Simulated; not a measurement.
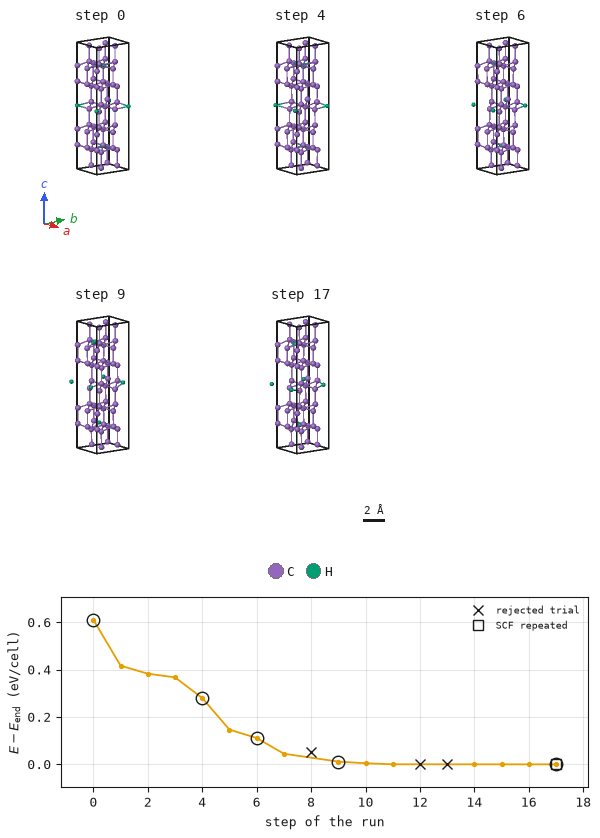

Frames of a relaxation of a defect cell of composition HC16 (cell charge +1), marked on the history of the run. A ball-and-stick model of the larger cell on standard axes (3 times the calculation's cell) (origin shifted), seen slightly off an axis.

It is an interstitial H in diamond C. The run was meant to prepare an end point of a later path (interstitial hop) calculation, from a guessed geometry; whether the relaxed structure still is that end point isn't judged here.

Level of theory: DFT r2SCAN-D3(BJ), scalar-relativistic, plane waves, PAW.

The input:
```yaml
crystal:
  lattice:
    - [0.0, 3.57, 3.57]
    - [3.57, 0.0, 3.57]
    - [3.57, 3.57, 0.0]
  atoms:
    - { symbol: C, position: [0.0, 0.0, 0.0] }
    - { symbol: C, position: [0.125, 0.125, 0.125] }
    - { symbol: C, position: [0.0, 0.0, 0.5] }
    - { symbol: C, position: [0.125, 0.125, 0.625] }
    - { symbol: C, position: [0.0, 0.5, 0.0] }
    - { symbol: C, position: [0.125, 0.625, 0.125] }
    - { symbol: C, position: [0.0, 0.5, 0.5] }
    - { symbol: C, position: [0.125, 0.625, 0.625] }
    - { symbol: C, position: [0.5, 0.0, 0.0] }
    - { symbol: C, position: [0.625, 0.125, 0.125] }
    - { symbol: C, position: [0.5, 0.0, 0.5] }
    - { symbol: C, position: [0.625, 0.125, 0.625] }
    - { symbol: C, position: [0.5, 0.5, 0.0] }
    - { symbol: C, position: [0.625, 0.625, 0.125] }
    - { symbol: C, position: [0.5, 0.5, 0.5] }
    - { symbol: C, position: [0.625, 0.625, 0.625] }
    - { symbol: H, position: [1.07157038, 0.80526574, 0.30423434] }
total_charge: 1
basis:
  ecutwfc: 500.0
kpoints:
  mp_grid: { grid: [3, 3, 3] }
hamiltonian:
  xc: r2scan
  dispersion: d3bj
scf:
  occupations: { method: gaussian, width: 0.02 }
  lower_state_search: "off"
relax:
  f_tol: 0.03
  max_steps: 60
  adjacent_minimum: "off"
```

Launched with:
```bash
dft run input.yaml --threads 2 --pin off --max-ram 5120MiB --backend cpu --events-out ev --progress --plain --runs-dir out
```

### What happens along the run?

Over 13 accepted moves (17 points after the start) the energy falls by 0.611 eV per cell of the calculation. The largest force component goes from 2 to 0.0011 eV/Å. The line search rejected the trial steps at points 8, 12, 13 of the run, counted from 0. 1 step only repeated the SCF at the same geometry. The forces were under the threshold at step 11 (counted from 0), but the run went on from there. The largest move is that of H17, 0.51 Å along [−1 −1 0]. Largest moves by element: H 0.51 Å, C 0.15 Å. The cell doesn't change. Near-neighbour distances that change, for instance: C8–H17 1.497 → 1.997 Å, C3–H17 1.528 → 1.997 Å, C1–H17 1.465 → 1.157 Å, C1–C6 1.546 → 1.844 Å. Among the angles between lasting bonds that change: C1–C4–C7 109.5° → 101.6°, C4–C1–C6 109.5° → 102.7°, C4–C1–C10 109.5° → 115.6°. Cost: 86 s on 2 threads of Intel(R) Xeon(R) Platinum 8488C (Sapphire Rapids), on a shared host, peak memory 0.64 GiB. From step 0 to 4: H17 moves most (0.16 Å), energy −0.330 eV per cell of the calculation. From step 4 to 6: H17 moves most (0.20 Å), energy −0.169 eV per cell of the calculation. From step 6 to 9: H17 moves most (0.29 Å), energy −99.6 meV per cell of the calculation. From step 9 to 17: H17 moves most (0.27 Å), energy −11.6 meV per cell of the calculation.

| step | E − E(0), meV/atom | largest force component, eV/Å | note |
| --- | --- | --- | --- |
| 0 | 0.00 | 2.0334 |  |
| 1 | -11.39 | 0.7998 |  |
| 2 | -13.38 | 0.2359 |  |
| 3 | -14.29 | 0.3948 |  |
| 4 | -19.43 | 0.7369 |  |
| 5 | -27.29 | 1.1736 |  |
| 6 | -29.37 | 0.2445 |  |
| 7 | -33.28 | 0.3522 |  |
| 8 | -32.97 | 0.8144 | rejected |
| 9 | -35.23 | 0.1920 |  |
| 10 | -35.64 | 0.0708 |  |
| 11 | -35.90 | 0.0114 |  |
| 12 | -35.73 | 0.2644 | rejected |
| 13 | -35.89 | 0.0959 | rejected |
| 14 | -35.91 | 0.0207 |  |
| 15 | -35.91 | 0.0331 |  |
| 16 | -35.91 | 0.0013 |  |
| 17 | -35.91 | 0.0011 | same geometry, SCF repeated |

Limits of the set-up: the periodic images lie only 5.0 Å apart, so the values are limited by the cell's size; the cell is charged, on a uniform background, and energies carry no finite-size correction.
